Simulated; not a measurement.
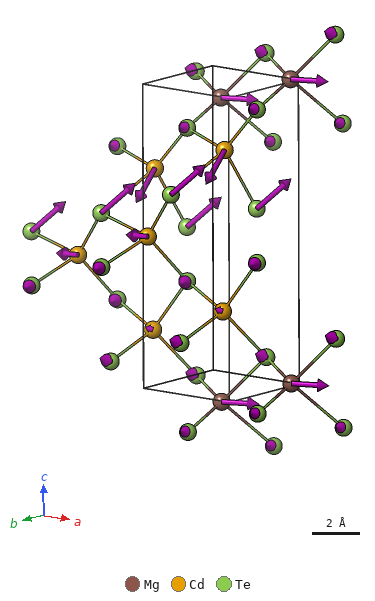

This is a relaxation of solid MgCd$_{3}$Te$_{4}$ (a generated structure, set up in P1) (coarse preliminary run). The starting structure is drawn; purple arrows show the displacements (the part carried along by the change of the cell is left out), magnified 5 times.

Style: ball-and-stick. Shown: the cell of the calculation, reduced to other axes, repeated 1 × 2 × 1 with one cell outlined, from a free direction. Lengths and directions refer to the drawn axes.

Level of theory: DFT PBE, scalar-relativistic, plane waves, PAW. Settings: plane-wave cutoff 420 eV; k-point mesh 4 × 4 × 1; occupations gaussian; smearing width 0.1 eV; no spin polarisation; cell and atoms relaxed; force threshold 0.025 eV/Å; at most 60 steps.

What happened in the run?

After 4 accepted moves (5 points after the start) the energy has fallen by 1.740 eV per cell of the calculation. The largest force component goes from 2.7 to 0.0063 eV/Å. Pressure: 2.03 GPa at the start and −0.01 GPa at the end. The SCF was repeated once at an unchanged geometry on a basis and grid sized afresh for the cell, which shifted the energy by 0.6 meV per cell of the calculation at most. A Te atom moves most relative to the cell: 0.42 Å along [3 −1 1]. Largest moves by element: Te 0.42 Å, Cd 0.38 Å, Mg 0.33 Å. Cell: a 4.673 → 4.692 Å (+0.4 %), b 4.674 → 4.685 Å (+0.2 %), c 13.274 → 13.039 Å (−1.8 %), α 90.5° → 90.0°, β 90.2° → 90.0°, γ 91.3° → 90.0°. Volume −1.1 %. Near-neighbour distances that change, for instance: Cd–Te 3.454 → 2.864 Å, Cd–Te 2.477 → 2.865 Å, Mg–Te 3.142 → 2.822 Å, Mg–Te 2.564 → 2.821 Å. Bond angles that change, for instance: Cd–Te–Cd 91.4° → 109.9°, Te–Cd–Te 91.4° → 109.9°, Cd–Te–Cd 127.9° → 109.4°. Within 0.06 Å the space group is P1 at the start and P-4m2 at the end; at a tighter tolerance it can be lower.

Time and hardware: the PBE cell relaxation behind this (8 atoms in its input) needed 1.9 min of wall time on one thread of Intel Xeon Platinum 8375C (Ice Lake), with a peak memory of 0.63 GiB. The command was `dft run input.yaml --threads 1 --pin off --max-ram 2560MiB --backend cpu --events-out ev --progress --plain --runs-dir out`. The host was shared with other jobs. The program was a development build.
